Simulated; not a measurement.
Band-structure calculation, with input and output: HfN (part 2 of 2)

The same run, continued: HfN (slab, 14 atoms in the cell); DFT PBEsol, scalar-relativistic, plane waves, PAW, no spin polarisation; cutoff 420 eV, 11×8×1 k-mesh, Gaussian smearing of 0.1 eV. It belongs to a series of runs on one base structure; here: bands of the relaxed slab.

### Output, continued
```
  k-point 1: bands = ["-53.7680", "-53.7648", "-53.7629", "-53.6354", "-53.6324", "-53.3714", "-53.3714", "-22.9348", "-22.8936", "-22.8791", "-22.7524", "-22.6625", "-22.6196", "-22.5044", "-22.4558", "-22.4147", "-22.3594", "-22.3429", "-22.3025", "-22.2886", "-22.1804", "-22.1585", "-22.1340", "-22.1165", "-22.0425", "-22.0216", "-21.9054", "-21.9040", "-8.2142", "-7.6561", "-7.3008", "-6.8272", "-6.7670", "-5.5441", "-5.4919", "-3.7452", "-3.7452", "-3.7398", "-3.7393", "-3.7216", "-3.7215", "-3.7033", "-3.6934", "-3.6934", "-3.6910", "-3.6886", "-3.6879", "-3.6828", "-3.6774", "-3.6710", "-3.6652", "-3.6638", "-3.6626", "-3.6559", "-3.6300", "-3.6300", "-3.5832", "-3.5828", "-3.5772", "-3.5722", "-3.5612", "-3.5608", "-3.5559", "-3.5531", "-3.5510", "-3.5445", "-3.5440", "-3.5279", "-3.5242", "-3.5147", "-3.3126", "-3.3126", "-3.2898", "-3.2889", "-3.2876", "-3.2872", "-3.2846", "-3.2844", "-3.2639", "-3.2638", "-3.2551", "-3.2544", "-3.2156", "-3.1978", "1.3410", "1.6025", "2.4286", "2.8233", "3.0684", "3.1903", "3.4140", "3.4231", "3.4808", "3.5626", "3.8983", "4.3219", "4.4926", "4.4973", "4.8124", "4.8293", "5.4827", "5.5849", "5.9225", "6.1393", "6.5798", "6.5982", "7.8924", "8.5936", "8.8407", "9.1426", "9.1437", "9.2157", "9.5805", "9.6112", "10.0709", "10.1877", "10.3550", "10.5348", "10.8372", "11.4864", "11.5656", "11.6318", "11.6380", "11.9740", "12.0643", "12.1988", "12.4207", "12.6071", "12.6098", "12.8369", "12.8556", "12.9566", "13.2141", "13.6646", "13.8180", "13.8476", "14.0089", "14.1136", "14.3294", "14.4355", "14.8269", "15.0718", "15.1374"]
  k-point 2: bands = ["-53.7657", "-53.7639", "-53.7620", "-53.6374", "-53.6319", "-53.3726", "-53.3726", "-23.0181", "-22.9565", "-22.8513", "-22.8481", "-22.6044", "-22.6024", "-22.5281", "-22.4132", "-22.3922", "-22.3523", "-22.3118", "-22.2874", "-22.2794", "-22.1790", "-22.1747", "-22.1209", "-22.1161", "-22.0453", "-22.0156", "-21.9210", "-21.9202", "-7.9115", "-7.4012", "-7.1739", "-6.6284", "-6.6082", "-5.3729", "-5.3145", "-3.7453", "-3.7449", "-3.7391", "-3.7387", "-3.7156", "-3.7153", "-3.6932", "-3.6932", "-3.6913", "-3.6878", "-3.6874", "-3.6837", "-3.6826", "-3.6727", "-3.6633", "-3.6613", "-3.6545", "-3.6438", "-3.6409", "-3.6289", "-3.6289", "-3.5792", "-3.5700", "-3.5694", "-3.5675", "-3.5603", "-3.5586", "-3.5578", "-3.5503", "-3.5481", "-3.5456", "-3.5358", "-3.5288", "-3.5222", "-3.5017", "-3.2978", "-3.2978", "-3.2884", "-3.2872", "-3.2858", "-3.2855", "-3.2809", "-3.2804", "-3.2632", "-3.2632", "-3.2548", "-3.2541", "-3.2016", "-3.1762", "0.9584", "1.1786", "2.0122", "2.1672", "2.6397", "2.9476", "3.1463", "3.2037", "3.3007", "3.4331", "3.5943", "3.8111", "3.9769", "4.3742", "4.5194", "4.6495", "4.6498", "4.7435", "5.7584", "5.9617", "6.3442", "6.5740", "7.9825", "8.5441", "8.8750", "8.9378", "9.7450", "10.0013", "10.0093", "10.1966", "10.3251", "10.5814", "10.7626", "11.0018", "11.0223", "11.6603", "11.7334", "11.8479", "12.0674", "12.0728", "12.3035", "12.6968", "12.8217", "12.9637", "13.0364", "13.0937", "13.5800", "13.6093", "13.6576", "13.9504", "14.0011", "14.0376", "14.0443", "14.2706", "14.5112", "14.6941", "14.7395", "15.0550", "15.1840"]
  k-point 29: bands = ["-53.7424", "-53.7423", "-53.7387", "-53.6191", "-53.6103", "-53.3527", "-53.3526", "-23.0614", "-23.0430", "-22.9439", "-22.8332", "-22.7957", "-22.7592", "-22.7211", "-22.7184", "-22.6553", "-22.6035", "-22.4338", "-22.4245", "-22.3677", "-22.3384", "-22.2564", "-22.1271", "-22.1184", "-22.1036", "-22.0914", "-22.0852", "-22.0766", "-6.8755", "-6.7065", "-6.6125", "-6.2130", "-6.1607", "-4.8118", "-4.8013", "-3.7242", "-3.7241", "-3.7197", "-3.7196", "-3.7139", "-3.7138", "-3.6911", "-3.6910", "-3.6897", "-3.6892", "-3.6880", "-3.6861", "-3.6735", "-3.6561", "-3.6525", "-3.6491", "-3.6482", "-3.6256", "-3.6107", "-3.5828", "-3.5729", "-3.5697", "-3.5664", "-3.5591", "-3.5535", "-3.5456", "-3.5377", "-3.5334", "-3.5307", "-3.5253", "-3.5249", "-3.5223", "-3.4916", "-3.4660", "-3.4522", "-3.2976", "-3.2975", "-3.2881", "-3.2871", "-3.2871", "-3.2860", "-3.2692", "-3.2688", "-3.2520", "-3.2520", "-3.2157", "-3.2121", "-3.1445", "-3.1268", "0.3283", "0.4256", "1.1962", "1.2562", "2.1383", "2.3114", "2.7862", "2.8899", "2.9218", "2.9538", "2.9683", "3.1259", "3.2328", "3.3231", "3.3462", "3.8769", "4.0395", "4.4894", "4.4923", "5.4519", "5.4547", "9.2579", "9.2609", "10.3651", "10.4052", "10.4757", "10.4793", "10.7214", "10.9471", "11.2022", "11.2538", "11.4676", "11.6001", "11.6638", "11.8219", "12.0612", "12.2104", "12.2883", "12.7111", "12.7654", "12.8931", "13.5189", "13.5464", "14.0900", "14.3622", "14.5723", "14.6493", "14.8930", "14.9954", "15.2660", "15.2712", "15.8534", "15.8707", "15.9670", "16.2943", "16.5210", "16.8352", "16.8491", "17.1264"]
--- Löwdin populations: 14 sites ---
  site symbol       q [e]
     0     Hf     25.2623
     1      N      5.6933
     2     Hf     25.2699
     3      N      5.5729
     4     Hf     25.3434
     5      N      5.6576
     6     Hf     25.2662
     7      N      5.6484
     8     Hf     25.3434
     9      N      5.6576
    10     Hf     25.2699
    11      N      5.5729
    12     Hf     25.2623
    13      N      5.6933
  spilling = 0.002241 (of n_electrons = 217.000000)
```

### File populations.tsv
```
# site	symbol	l	j	q
# orbitals = lowdin
# n_electrons = 217.000000
# spilling = 0.002241
0	Hf	0_5S	-	1.965838
0	Hf	0_6S	-	0.610623
0	Hf	1_5P	-	5.975525
0	Hf	2_5D	-	2.716691
0	Hf	3_4F	-	13.993645
1	N	0_2S	-	1.532154
1	N	1_2P	-	4.161172
2	Hf	0_5S	-	1.951114
2	Hf	0_6S	-	0.454679
2	Hf	1_5P	-	5.981553
2	Hf	2_5D	-	2.890970
2	Hf	3_4F	-	13.991584
3	N	0_2S	-	1.438763
3	N	1_2P	-	4.134181
4	Hf	0_5S	-	1.950405
4	Hf	0_6S	-	0.441808
4	Hf	1_5P	-	5.980938
4	Hf	2_5D	-	2.977893
4	Hf	3_4F	-	13.992398
5	N	0_2S	-	1.453668
5	N	1_2P	-	4.203925
6	Hf	0_5S	-	1.950081
6	Hf	0_6S	-	0.448001
6	Hf	1_5P	-	5.981869
6	Hf	2_5D	-	2.893640
6	Hf	3_4F	-	13.992604
7	N	0_2S	-	1.439672
7	N	1_2P	-	4.208758
8	Hf	0_5S	-	1.950405
8	Hf	0_6S	-	0.441808
8	Hf	1_5P	-	5.980938
8	Hf	2_5D	-	2.977893
8	Hf	3_4F	-	13.992398
9	N	0_2S	-	1.453668
9	N	1_2P	-	4.203925
10	Hf	0_5S	-	1.951114
10	Hf	0_6S	-	0.454679
10	Hf	1_5P	-	5.981553
10	Hf	2_5D	-	2.890970
10	Hf	3_4F	-	13.991584
11	N	0_2S	-	1.438763
11	N	1_2P	-	4.134181
12	Hf	0_5S	-	1.965838
12	Hf	0_6S	-	0.610623
12	Hf	1_5P	-	5.975525
12	Hf	2_5D	-	2.716691
12	Hf	3_4F	-	13.993645
13	N	0_2S	-	1.532154
13	N	1_2P	-	4.161172
```

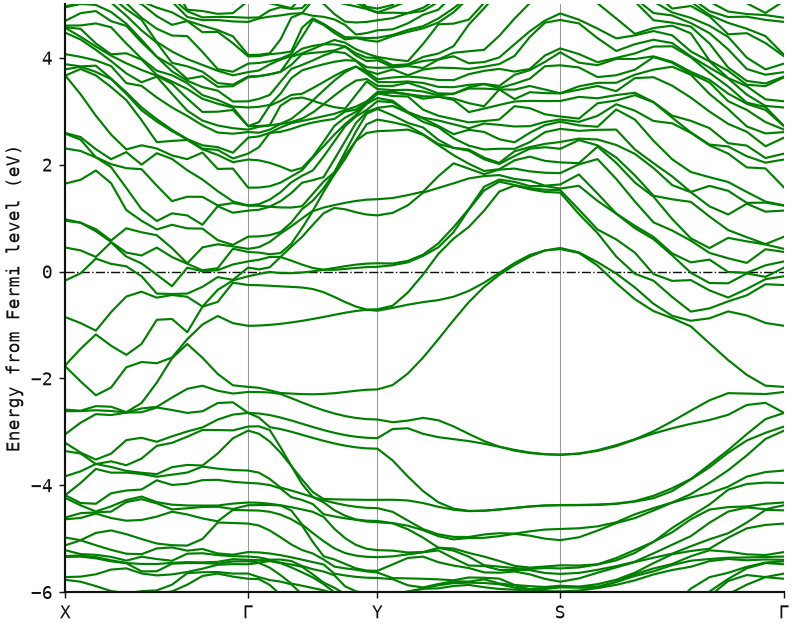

**Figure 1.** Band structure along X–Γ–Y–S–Γ, with energies from the Fermi level. Bands cross the Fermi level: a metal at this level of theory.

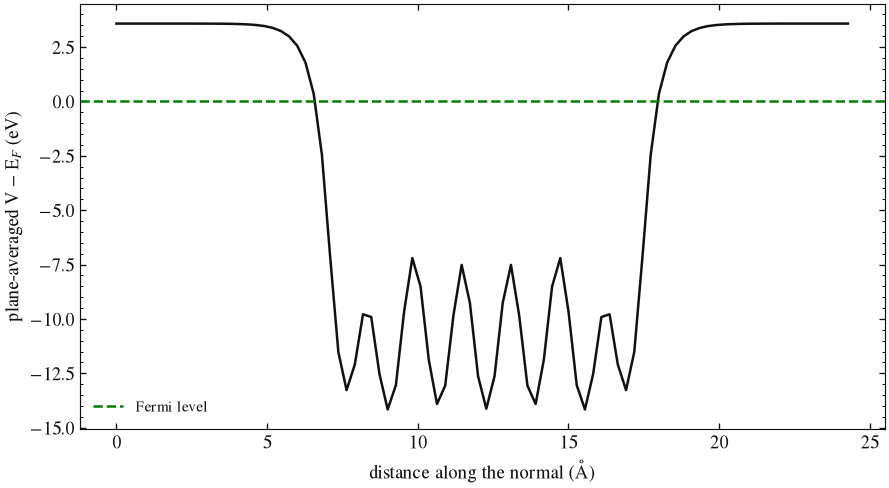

**Figure 2.** Plane average of the electrostatic potential energy of an electron across the cell, from the Fermi level. The vacuum level lies 3.58 eV above the Fermi level.

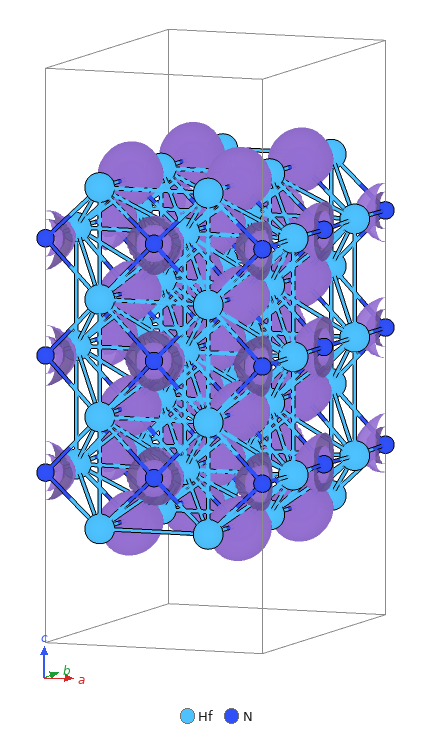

**Figure 3.** Isosurface of the electron localisation function at 0.75 (purple), seen slightly off an axis. Only the valence region is drawn (cores and ρ < 0.01 e/Å³ removed). Sticks mark near contacts. Counts are for one cell; the picture repeats the cell along the surface. Along the contacts the grid gives the following. Hf–N (2.14 Å): the ELF peaks at about 0.80 in the valence shell of N, 0.6 Å from its nucleus, and drops to about 0.20 between the two atoms; no shared pair; the contact is polar. Hf–Hf (3.07 Å): the ELF is about 0.20 at the midpoint (no shared electron pair). The fields are those of the smooth PAW valence density.

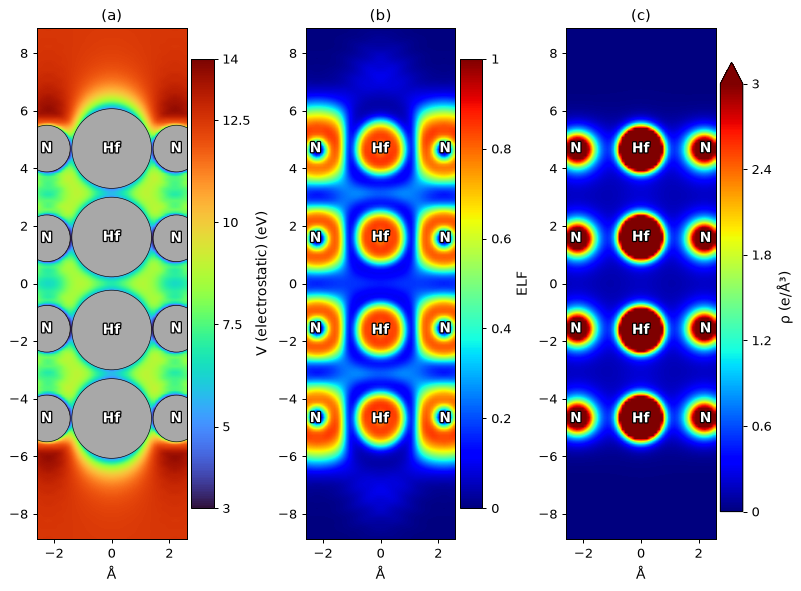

**Figure 4.** (a) electrostatic potential energy of an electron; (b) ELF; (c) valence charge density (pseudo) on the (100) plane of the calculation cell, a cut from vacuum to vacuum. Grey discs, where drawn, cover atomic cores. The plane passes through Hf and N nuclei. Hf–Hf (3.07 Å): the density is about 0.23 e/Å³ at the midpoint; the ELF is about 0.20 at the midpoint (no localised pair between them). Hf–N (2.25 Å): ρ at the midpoint is about 0.54 e/Å³; the ELF is about 0.15 at the midpoint (a polar contact without a shared pair, in a metal). Hf–Hf (3.23 Å): the density is about 0.18 e/Å³ at the midpoint; the ELF is about 0.15 at the midpoint; no shared electron pair. The density dies away to nearly zero in the vacuum. The strong features right at Hf lie inside the PAW spheres (semicore, d or f shells) and say nothing about bonding.

This output came from the following input.

### Input file
```yaml
crystal:
  lattice:
    - [3.1830776068, 0.0, 0.0]
    - [0.0, 4.5015515216, 0.0]
    - [0.0, 0.0, 24.5492328204]
  atoms:
    - { symbol: Hf, position: [0.5, 0.0, 0.3090752099] }
    - { symbol: "N", position: [0.5, 0.5, 0.3091248702] }
    - { symbol: Hf, position: [0.0, 0.5, 0.367628166] }
    - { symbol: "N", position: [0.0, 0.0, 0.3689064101] }
    - { symbol: Hf, position: [0.5, 0.0, 0.434236347] }
    - { symbol: "N", position: [0.5, 0.5, 0.4360191624] }
    - { symbol: Hf, position: [0.0, 0.5, 0.4999999998] }
    - { symbol: "N", position: [0.0, 0.0, 0.5000000019] }
    - { symbol: Hf, position: [0.5, 0.0, 0.5657636566] }
    - { symbol: "N", position: [0.5, 0.5, 0.5639808359] }
    - { symbol: Hf, position: [0.0, 0.5, 0.6323718327] }
    - { symbol: "N", position: [0.0, 0.0, 0.6310935933] }
    - { symbol: Hf, position: [0.5, 0.0, 0.6909247853] }
    - { symbol: "N", position: [0.5, 0.5, 0.6908751287] }
basis:
  ecutwfc: 420
kpoints:
  mp_grid: { grid: [11, 8, 1] }
  band_path:
    path: [[0.5, 0, 0], [0, 0, 0], [0, 0.5, 0], [0.5, 0.5, 0], [0, 0, 0]]
    npoints: 12
hamiltonian:
  xc: pbesol
scf:
  occupations: { method: gaussian, width: 0.1 }
  n_extra_bands: 34
output:
  forces: true
  stress: true
  eigenvalues: true
  populations: true
  fatbands: true
  write_density: true
  write_potential: true
  elf: true
  volumetric_format: npy
efield:
  axis: 3
  dipole_correction: true
  ramp_width: 0.04
```

Command:
```bash
dft run input.yaml --threads 2 --pin off --max-ram 4096MiB --backend cpu --events-out ev --progress --plain --runs-dir out
```

### Summary

| quantity | value |
| --- | --- |
| outcome | converged |
| electrons treated | 217 |
| free energy | −111856.4245 eV |
| work function, top face | 3.58 eV |
| work function, bottom face | 3.58 eV |
| Fermi energy | 8.870 eV |
| gap on the k-point mesh | none (metallic) |
| work function (upper face) | 3.58 eV |
| largest force (length of the vector) | 0.016 eV/Å |
| hardware | 2 threads of Intel Xeon (Granite Rapids), 64 GiB of memory available, shared host |
| wall time | 2.8 min (CPU time 5.5 min) |
| peak memory | 2.2 GiB |

### Remarks

The program warns: the exchange-correlation potential is rough where the density is thin. Spin–orbit coupling is left out, which matters for Hf. The cell holds an odd number of electrons but the run has no spin polarisation.
